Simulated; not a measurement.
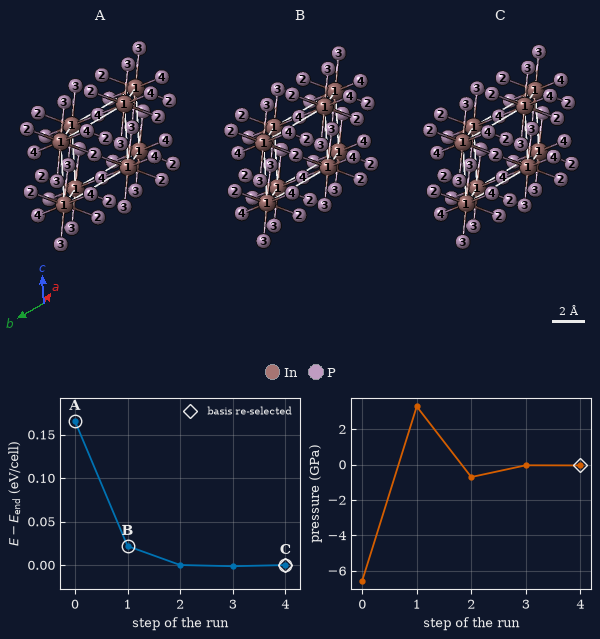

Frames of a relaxation of crystalline InP₃ (a generated structure, set up in Im-3m) (coarse preliminary run), marked on the history of the run. The picture is a ball-and-stick view of the cell of the calculation, seen from a free direction.

The calculation used an electronic-structure code, DFT PBE, scalar-relativistic, plane waves, PAW. Set-up: plane-wave cutoff 420 eV; k-point mesh 4 × 4 × 4; occupations gaussian; smearing width 0.1 eV; no spin polarisation; cell and atoms relaxed; force threshold 0.04 eV/Å; at most 70 steps.

Question: What happens along the run?

Answer: The energy falls by 0.166 eV per cell of the calculation in 3 accepted moves (4 points after the start). All forces vanish by symmetry, so only the cell relaxes. Pressure: −6.56 GPa at the start and −0.05 GPa at the end. The SCF was repeated once at an unchanged geometry on a basis and grid sized afresh for the cell, which shifted the energy by 1.3 meV per cell of the calculation at most. No atom moves by more than 0.005 Å relative to the cell. The drawn cell changes as follows: a = b = c 4.706 → 4.558 Å (−3.1 %); the volume changes by −9.1 %. Some distances before and after: In1–P2 2.717 → 2.632 Å. The space group stays Im-3m (No. 229). Energy changes below include the shifts from bases selected anew. From step 0 to 1: volume −12.2 %, energy −0.144 eV per cell of the calculation. From step 1 to 4: volume +3.4 %, energy −21.9 meV per cell of the calculation.

Time and hardware: the PBE cell relaxation behind this (4 atoms in its input) took 5.8 s on one thread of Arm Neoverse V1, with a peak memory of 0.31 GiB. Launch command: `dft run input.yaml --threads 1 --pin off --max-ram 2048MiB --backend cpu --events-out ev --progress --plain --runs-dir out`. The host was shared, and the program was a development build.
